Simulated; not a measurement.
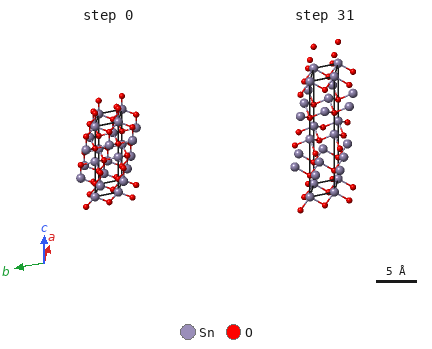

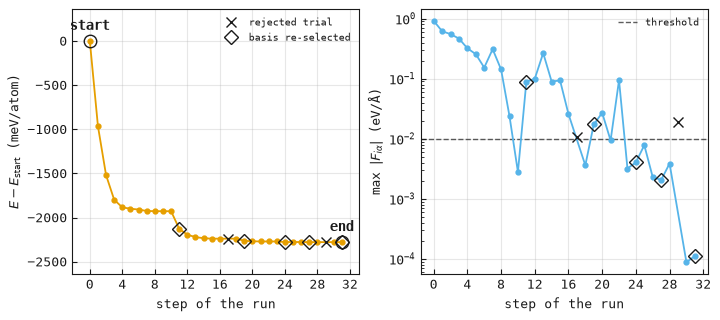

First and last geometry of a relaxation of crystalline SnO (built on the 4H polytype type), with the history of the run. A ball-and-stick model of the cell of the calculation, seen from a free direction.

These are results of DFT, PBEsol, plane waves, PAW, not measurements. Settings: plane-wave cutoff 420 eV; k-point mesh 9 × 9 × 2; occupations fermi dirac; smearing width 0.03 eV; no spin polarisation; cell and atoms relaxed; force threshold 0.01 eV/Å; at most 120 steps.

What do the curves and the structures tell?

It converged. The largest moves relative to the cell, 0.020 Å, are those of Sn and O atoms. By element the largest moves are O 0.020 Å, Sn 0.020 Å. The volume changes by +81.5 %, with a = b 3.130 → 3.289 Å (+5.1 %), c 10.223 → 16.800 Å (+64.3 %). Near-neighbour distances that change, for instance: O–Sn 1.917 → 3.142 Å, O–Sn 1.917 → 3.110 Å, O–Sn 1.917 → 2.182 Å. Near contacts open, among them: O–Sn (1.92 → 3.11 Å), O–Sn (1.92 → 3.14 Å). Among the angles between lasting bonds that change: Sn–O–Sn 109.5° → 97.8°, O–Sn–O 109.5° → 97.8°. The space group stays P6_3mc (No. 186). The energy falls by 2279 meV per atom in 24 accepted moves (31 points after the start). The largest force component goes from 0.92 to 0.00011 eV/Å. Pressure: 132.64 GPa at the start and 0.00 GPa at the end. The line search rejected the trial steps at points 17, 29 of the run, counted from 0. At 5 points the geometry stayed and the basis and grid were re-selected for the new cell (energy shift of 199 meV per atom at most each time).

Cost: the PBEsol relaxation behind this (8 atoms in its input) took 1.9 min on 4 threads of Arm Neoverse V2, with a peak memory of 0.55 GiB. The command was `dft run input.yaml --threads 4 --pin off --max-ram 4608MiB --backend cpu --events-out ev --progress --plain --runs-dir out`. The host was shared, so the time is rough. The program was a development build.
